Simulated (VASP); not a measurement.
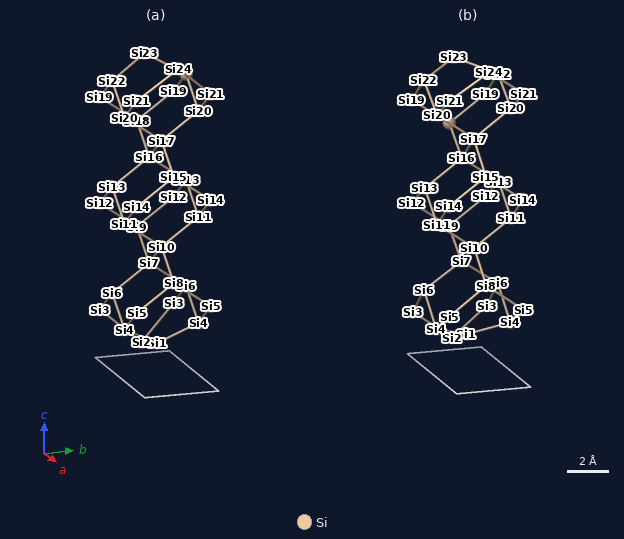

The structure of a slab of composition Si before (left) and after (right) a relaxation, at one scale.

A ball-and-stick model of the cell of the calculation, outlined in the plane, without the vacuum (origin shifted), seen slightly off an axis.

The run lets the atoms move in a fixed cell.

All numbers below come from Kohn-Sham DFT of a periodic cell, PBE, VASP PAW PBE potentials, recommended (VASP).

Input file:
```
SYSTEM = Si
  PREC = Accurate
  ENCUT = 520
  EDIFF = 1E-7
  ISMEAR = 0
  SIGMA = 0.03
  LREAL = .False.
  LASPH = .True.
  NELM = 120
  ALGO = Normal
  ISIF = 2
  LWAVE = .False.
  LCHARG = .False.
  LDIPOL = .True.
  IDIPOL = 3
  DIPOL = 0.5 0.5 0.500
  GGA = PE
  IBRION = 2
  NSW = 90
  EDIFFG = -0.01
  ISYM = 0
  KPAR = 8
```

Launched with:
```bash
cat potpaw_PBE.64/Si/POTCAR > POTCAR
mpirun -np 8 vasp_std > vasp.out
```

> Describe what moved and what it gained.

The largest moves relative to the structure's centre, 0.54 Å, are those of Si1 and Si23. Si1 goes at 50° to the normal (+c side). The cell stays as it was. Some distances before and after: Si21–Si24 2.653 → 2.404 Å, Si1–Si2 2.500 → 2.304 Å, Si19–Si22 2.368 → 2.429 Å, Si20–Si21 2.368 → 2.401 Å. Among the angles between lasting bonds that change: Si24–Si21–Si24 93.6° → 107.1°, Si1–Si4–Si6 90.7° → 80.0°, Si21–Si19–Si22 109.5° → 99.1°. Over 33 geometry steps the energy falls by 1.494 eV per cell of the calculation. The largest force component goes from 1.1 to 0.0095 eV/Å. At step 3 the optimiser overshot: the energy rose above the start, and later steps came back.

Cost: the PBE relaxation behind this (24 atoms in its input) took 48 min (wall time) on 8 MPI ranks of AMD EPYC 9R45 (Zen 5). The host was shared, so the time is rough.
